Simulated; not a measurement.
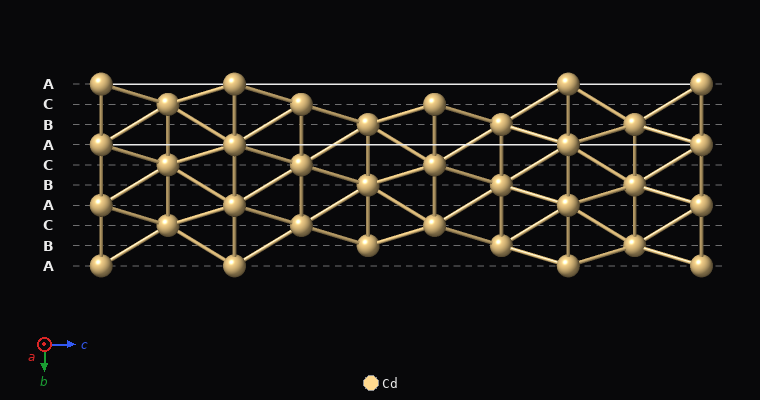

Projection along an edge of the hexagonal mesh, stacking direction c to the right. The dashed lines mark the three columns A (0, 0), B (1/3, 2/3) and C (2/3, 1/3). The sequence starts with the first layer at or above the cell's origin.

System Cd; source of the atomic positions: the end point of a relaxation with DFT PBEsol, scalar-relativistic, plane waves, PAW; the starting structure was generated, so it need not be a known form of this composition.

### List the layers of one repeat.

Cd(A) – Cd(C) – Cd(A) – Cd(C) – Cd(B) – Cd(C) – Cd(B) – Cd(A) – Cd(B) (nine layers in 25.28 Å).

### Taking all atoms as equal spheres, what packing is it?

As equal spheres, ACACBCBAB: a mixed close packing, (chh) in Jagodzinski's notation.

### What short polytype symbol fits?

Polytype symbol 9R, Ramsdell's symbol (number of layers in the repeat and lattice).

Cost: the PBEsol cell relaxation behind this (3 atoms in its input) took 6.9 min of wall time on one thread (processor not recorded). The program was a development build.
